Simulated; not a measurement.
Consider EuF$_{2}$.

Input

```
crystal:
  lattice:
    - [0.0, 2.90762699, 2.90762699]
    - [2.90762699, 0.0, 2.90762699]
    - [2.90762699, 2.90762699, 0.0]
  atoms:
    - { symbol: Eu, position: [0.0, 0.0, 0.0], spin: 7.45 }
    - { symbol: F, position: [0.25, 0.25, 0.25] }
    - { symbol: F, position: [0.75, 0.75, 0.75] }
basis:
  ecutwfc: 420
kpoints:
  mp_grid: { grid: [6, 6, 6] }
hamiltonian:
  xc: pbe
  hubbard: { sites: [{ species: Eu, l: f, u_eff: 6.0 }] }
scf:
  occupations: { method: gaussian, width: 0.02 }
  lower_state_search: "off"
output:
  forces: true
  stress: true
  eigenvalues: true
  populations: true
  hubbard: { sites: [{ species: Eu, l: f }] }
  write_density: true
  write_potential: true
  elf: true
  volumetric_format: npy
magnetization:
  spin_polarized: true
relax:
  adjacent_minimum: "off"
  f_tol: 0.005
  max_steps: 80
  cell: { stress_tol: 0.05 }
```

Run with:

```sh
dft run input.yaml --threads 8 --pin off --max-ram 14336MiB --backend cpu --events-out ev --progress --plain --runs-dir out
```

Below, planes, directions and counts refer to the conventional cell (a = 5.91 Å, b = 5.91 Å, c = 5.91 Å, α = 90.00°, β = 90.00°, γ = 90.00°).

The fields are those of the run's last geometry, not of the input's.

Space group Fm-3m; a generated structure, not necessarily the stable one; built by placing these elements on a known structure type; Hubbard U of 6 eV on Eu f only; spin-polarised.

Method: DFT PBE+U, scalar-relativistic, plane waves, PAW.

> What will maps of the valence pseudo-density, electron localisation function and spin density show?

Eu–F (2.56 Å): ρ is about 0.24 e/Å³ halfway; the ELF is about 0.10 at the midpoint (no localised pair shows between them).
The spin density sits on Eu: +6.8 μB (×4) in one cell of 12 atoms: parallel moments, as they must be, since the calculation's own cell holds one magnetic site. The cell of the calculation (3 atoms) carries 7.0 μB of net spin moment.

> Does the calculation make it a metal, or give it a gap?

It is gapped, with a Kohn–Sham gap of 2.5 eV on the k-point mesh (the band edges may lie off the mesh, which would make the gap smaller).

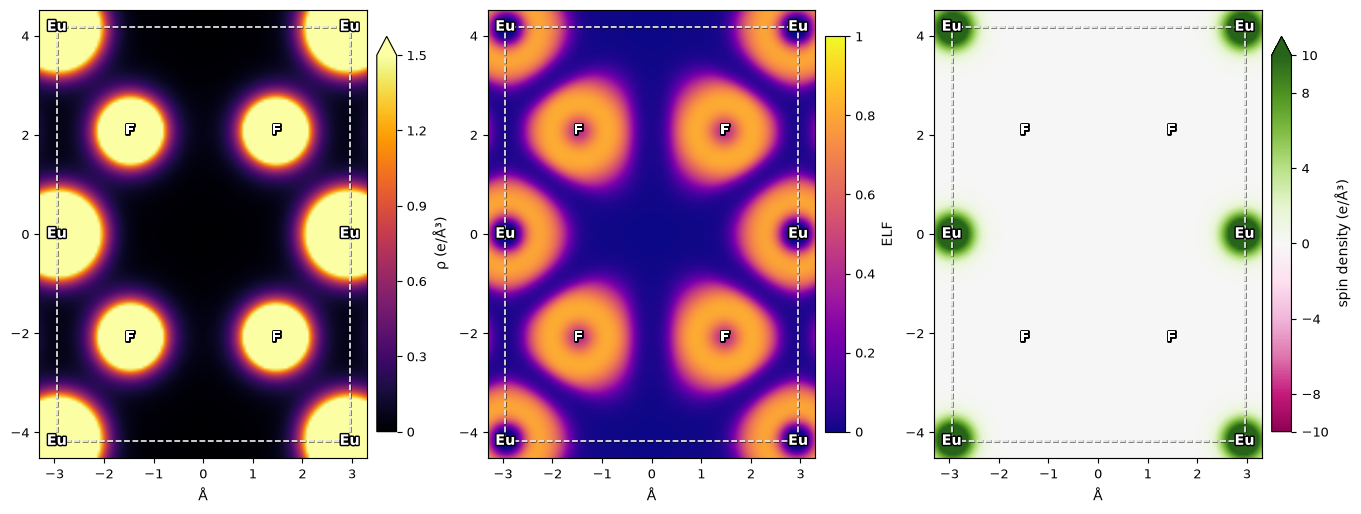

Computed valence pseudo-density, electron localisation function and spin density on the (110) plane of the conventional cell, in this order. 

Run time: the PBE+U cell relaxation behind this (3 atoms in its input) took 2.3 s of wall time on 8 threads of AMD EPYC 9R45 (Zen 5), with a peak memory of 0.47 GiB. The host was shared, and the program was a development build.
